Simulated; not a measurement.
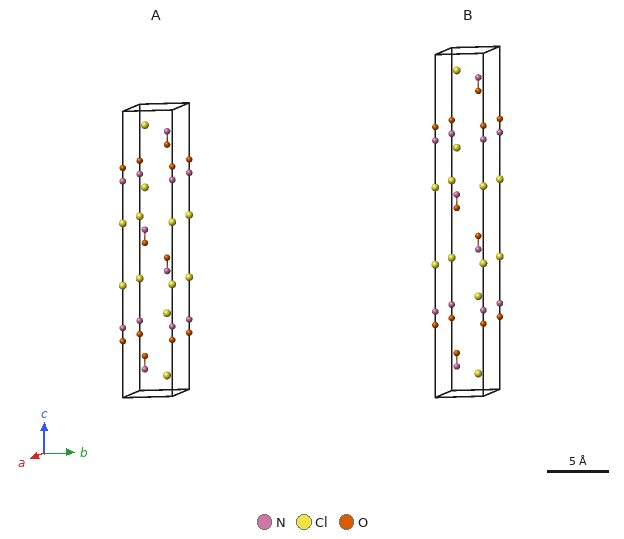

Two geometries of crystalline NClO (built on the YOF-166 type type), drawn at one scale. One is the start of a relaxation, the other its converged end. Style: ball-and-stick. Shown: the conventional cell (3 times the calculation's cell), slightly off an axis. Lengths and directions refer to the drawn axes.

These are results of an electronic-structure code, DFT, r2SCAN+rVV10, plane waves, PAW, not measurements. Set-up: plane-wave cutoff 500 eV; k-point mesh 6 × 6 × 6; occupations fermi dirac; smearing width 0.03 eV; no spin polarisation; cell and atoms relaxed; force threshold 0.01 eV/Å; at most 120 steps.

Question: Which of the two is the end point?

Answer: Structure A is the relaxed one. The largest moves relative to the cell, 0.34 Å, are those of O atoms. Largest moves by element: O 0.34 Å, N 0.16 Å, Cl 0.10 Å. The volume changes by −11.7 %, with a = b 4.050 → 4.163 Å (+2.8 %), c 28.712 → 23.979 Å (−16.5 %). Among the contacts that change: N–O 1.127 → 1.115 Å. The space group stays R-3m (No. 166). The energy falls by 68.8 meV per cell of the calculation in 11 accepted moves (17 points after the start). The largest force component goes from 0.97 to 0.0034 eV/Å. The pressure goes from −0.68 to 0.00 GPa. The line search rejected the trial steps at points 12, 13, 14, 15 of the run, counted from 0. At 2 points the geometry stayed and the basis and grid were re-selected for the new cell (energy shift of 4.7 meV per cell of the calculation at most each time).

Time and hardware: the r2SCAN+rVV10 relaxation behind this (6 atoms in its input) took 3.9 min (wall time) on 2 threads of Arm Neoverse V2, with a peak memory of 0.96 GiB. The command was `dft run input.yaml --threads 2 --pin off --max-ram 2211MiB --backend cpu --events-out ev --progress --plain --runs-dir out`. The host was shared with other jobs. The program was a development build.
